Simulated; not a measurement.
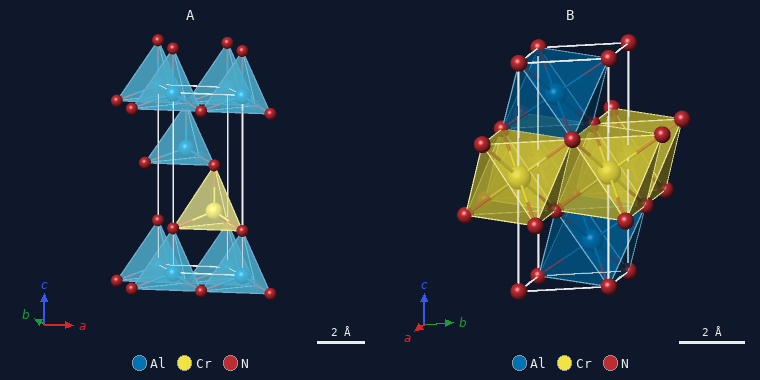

Two structures of Al2CrN3, each relaxed to rest (conventional cells in solid outline, small ones repeated, not to one scale). Method: DFT PBE, scalar-relativistic, plane waves, PAW, with collinear spins.

Identify the two structures.

Answer. A: 6 atoms a cell on a primitive hexagonal lattice, P3m1. B: 6 atoms a cell on a primitive hexagonal lattice, P-3m1.

Which structure wins energetically, and by what margin?

Answer. A is lower, by 53 meV/atom at this level of theory (energies at zero smearing). Volumes: A 10.8, B 8.7 Å³/atom.

One or both may be structure types tried for this composition rather than known phases.

Of two timed runs behind this, the shorter took 2.6 min of wall time and the longer 3.4 min, on one thread of Intel Xeon Platinum 8259CL (Skylake/Cascade Lake). Shared hosts; development build.
